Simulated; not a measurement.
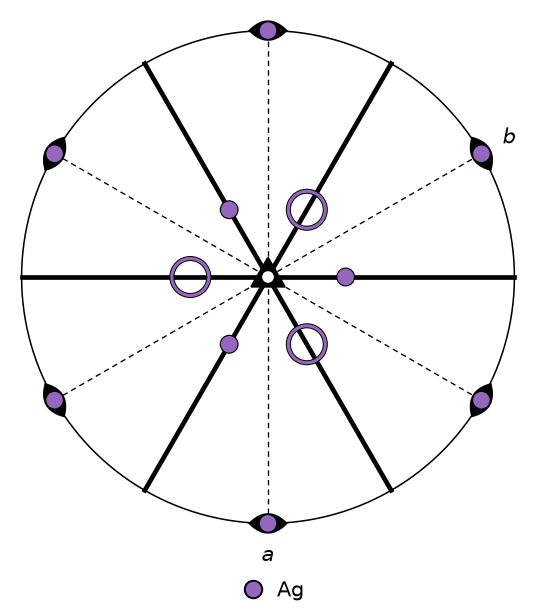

Directions from one silver atom at (0, 0, 0) to its bonded neighbours, in stereographic projection down c (filled: above the plane of the page or in it, open: below). Crystal: Ag, the input geometry of an electronic-structure calculation (not necessarily at equilibrium). Symmetry computed with spglib at a tolerance of 0.002 Å; standard conventional cell.

Neighbours are counted up to 3.36 Å for Ag. The symmetry elements of the site are drawn in: heavy lines are mirror planes (a heavy rim: a mirror in the plane of the page); lens, triangle, square and hexagon are 2-, 3-, 4- and 6-fold axes, a lens in an open square is −4, a triangle in an open hexagon −6; thin dashed diameters join the ends of axes that lie in the page; a small open circle marks inversion.

```cif
data_structure
_symmetry_space_group_name_H-M 'P 1'
_symmetry_Int_Tables_number 1
_cell_length_a 3.0006
_cell_length_b 3.0006
_cell_length_c 9.9018
_cell_angle_alpha 90.000
_cell_angle_beta 90.000
_cell_angle_gamma 120.000
_cell_volume 77.21
loop_
_atom_site_label
_atom_site_type_symbol
_atom_site_fract_x
_atom_site_fract_y
_atom_site_fract_z
_atom_site_occupancy
Ag1 Ag 0.33333 0.66667 0.25000 1
Ag2 Ag 0.66667 0.33333 0.75000 1
Ag3 Ag 0.00000 0.00000 0.00000 1
Ag4 Ag 0.00000 0.00000 0.50000 1
```

### How many neighbours are there, and at what angles?

12: 6 Ag at 3.00 Å, 6 Ag at 3.02 Å. Angles between bonds: 60° (24×), 90° (12×), 120° (24×), 180° (6×).

### What is the site's symmetry in the crystal?

Point group -3m (D3d), order 12: one threefold axis, three twofold axes, three mirror planes, an inversion centre. In No. 194, P6₃/mmc this is Wyckoff position 2a.

The run behind this (4 atoms in its input) needed 5.3 s on 2 threads of Arm Neoverse V1, with a peak memory of 0.46 GiB. Command: `dft run input.yaml --threads 2 --pin off --max-ram 5120MiB --backend cpu --events-out ev --progress --plain --runs-dir out`. The host was shared, and the program was a development build.
